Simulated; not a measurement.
## Electronic structure of CrWN$_{2}$ in real space

Input

```
crystal:
  lattice:
    - [2.8102021332, 0.0, 0.0]
    - [-1.4051010666, 2.4337064371, 0.0]
    - [0.0, 0.0, 5.4284618064]
  atoms:
    - { symbol: Cr, position: [0.0, 0.0, 0.5], spin: 0.83 }
    - { symbol: W, position: [0.0, 0.0, 0.0] }
    - { symbol: "N", position: [0.3333333333, 0.6666666667, 0.7324648472] }
    - { symbol: "N", position: [0.6666666667, 0.3333333333, 0.2675351528] }
basis:
  ecutwfc: 420
kpoints:
  mp_grid: { grid: [18, 18, 8] }
hamiltonian:
  xc: pbe
scf:
  occupations: { method: gaussian, width: 0.1 }
output:
  forces: true
  stress: true
  eigenvalues: true
  populations: true
  write_density: true
  write_potential: true
  elf: true
  volumetric_format: npy
magnetization:
  spin_polarized: true
relax:
  adjacent_minimum: "off"
  f_tol: 0.01
  max_steps: 80
  cell: { stress_tol: 0.05 }
```

Launched as:

```sh
dft run input.yaml --threads 1 --pin off --max-ram 2560MiB --backend cpu --events-out ev --progress --plain --runs-dir out
```

Below, planes, directions and counts refer to the conventional cell (a = 2.80 Å, b = 2.80 Å, c = 5.44 Å, α = 90.00°, β = 90.00°, γ = 120.00°).

The fields are those of the run's last geometry, not of the input's.

Space group P-3m1; a structure generated by program, which may or may not match a known phase; the program warned that a starting moment wasn't kept; spin-polarised, but the moments vanished.

Method: DFT PBE, scalar-relativistic, plane waves, PAW.

Core electrons are frozen (PAW), and the valence fields are smoothed inside the atomic spheres.

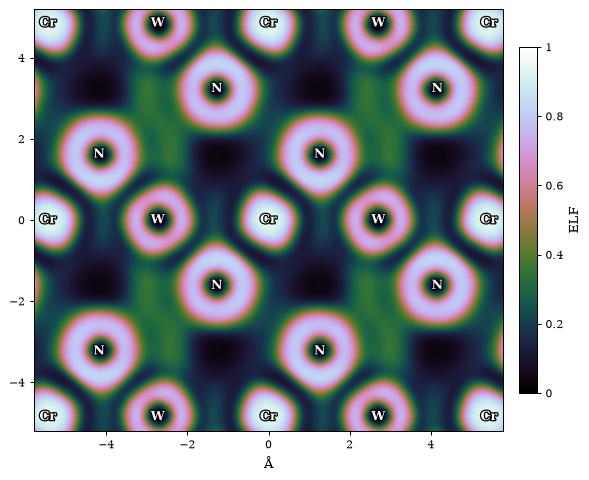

Figure 1. Electron localisation function on the (110) plane of the conventional cell.

Question: Read the bonding off the picture.

Answer: The plane passes through Cr, W and N nuclei. Cr–N (2.06 Å): the ELF peaks at about 0.80 in the valence shell of N, 0.7 Å from its nucleus, and is about 0.20 at the midpoint: no shared electron pair shows on this line. W–N (2.17 Å): the ELF peaks at about 0.80 in the valence shell of N, 0.7 Å from its nucleus, and is about 0.20 at the midpoint. Cr–W (2.72 Å): the ELF is about 0.25 at the midpoint; no localised pair shows between them. The features right at Cr and W lie inside the PAW spheres, where the map follows smoothed inner orbitals and isn't to be read closely.

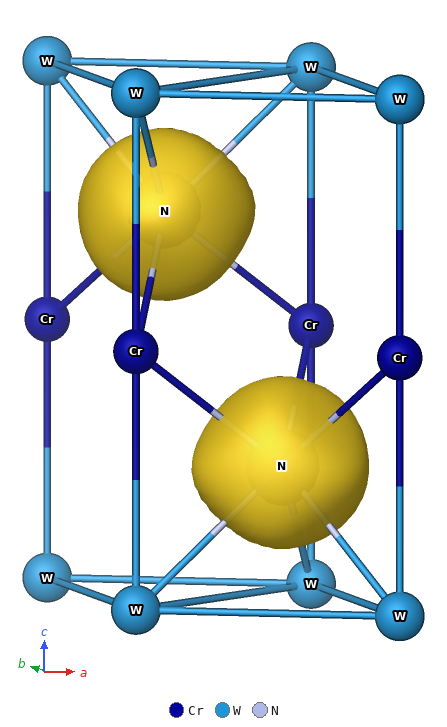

Figure 2. Isosurface of the ELF at 0.6 (yellow), seen slightly off an axis. Core shells and regions of very low density are left out. Sticks mark near contacts.

Question: Where are the electrons localised?

Answer: The ELF exceeds this value in two regions wrapped around N (the valence shell of each), counted in one cell of 4 atoms. Regions shared between cells count once.

Question: Does the calculation give a band gap?

Answer: It has no gap at the Fermi level in this calculation; for some compounds with open d or f shells that is a failure of the functional, or of the magnetic order tried, and not a property.

A run of the PBE cell relaxation behind this (4 atoms in its input) took 3.4 min of wall time on one thread of Arm Neoverse V2, with a peak memory of 0.64 GiB. The host was shared with other jobs. The program was a development build.
